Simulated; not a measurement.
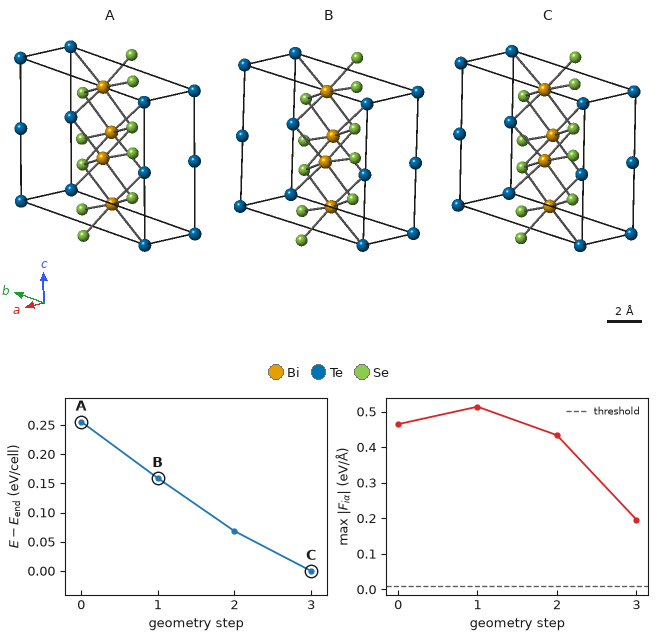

Frames of a relaxation of crystalline Bi2TeSe2 (built on the Y2TeS2-71 type type), marked on the history of the run. A ball-and-stick model of the cell of the calculation, reduced to other axes, seen from a free direction. Lengths and directions refer to the drawn axes.

Case: shaken.

Computed with an electronic-structure code, DFT, PBEsol, plane waves, PAW. Set-up: plane-wave cutoff 420 eV; k-point mesh 6 × 6 × 6; occupations fermi dirac; smearing width 0.05 eV; no spin polarisation; cell and atoms relaxed; force threshold 0.01 eV/Å; at most 120 steps.

Q: What happens along the run?

A: The run was cut off at its time limit before it had confirmed the relaxation, so the last structure need not be the relaxed one. The atom that moves furthest relative to the cell is a Te atom (0.18 Å roughly along +a). By element the largest moves are Te 0.18 Å, Bi 0.11 Å, Se 0.08 Å. Cell: a 5.781 → 5.822 Å (+0.7 %), b 7.791 → 7.633 Å (−2.0 %), c 8.556 → 8.513 Å (−0.5 %), α 71.2° → 73.8°, β 89.5° → 90.0°, γ 68.4° → 67.4°. Volume −1.0 %. Near-neighbour distances that change, for instance: Bi–Te 2.994 → 3.137 Å, Bi–Te 3.176 → 3.038 Å, Bi–Te 3.232 → 3.116 Å, Bi–Se 3.017 → 2.901 Å. Among the angles between lasting bonds that change: Bi–Te–Bi 178.6° → 171.2°, Bi–Te–Bi 178.7° → 171.5°, Te–Bi–Se 95.1° → 88.2°. The space group stays P1 (No. 1). Over 3 geometry steps the energy falls by 0.256 eV per cell of the calculation. The largest force component goes from 0.46 to 0.2 eV/Å. Pressure: 0.13 GPa at the start and −0.02 GPa at the end. From step 0 to 1: a Se atom moves most (0.12 Å), volume −0.4 %, energy −96.7 meV per cell of the calculation. From step 1 to 3: a Te atom moves most (0.18 Å), volume −0.6 %, energy −0.159 eV per cell of the calculation.

```
step  E − E(0), meV/atom  largest force component, eV/Å  pressure, GPa  volume, Å³/atom
   0                0.00                         0.4646           0.13           33.632
   1               -9.67                         0.5137           0.55           33.494
   2              -18.74                         0.4338           0.13           32.938
   3              -25.57                         0.1965          -0.02           33.283
```

Time and hardware: the PBEsol relaxation behind this (10 atoms in its input) was stopped at its time limit after 25 min of wall time on 2 threads of Arm Neoverse N1, with a peak memory of 2.2 GiB. The command was `dft run input.yaml --threads 2 --pin off --max-ram 2211MiB --backend cpu --events-out ev --progress --plain --runs-dir out`. The host was shared, and the program was a development build.
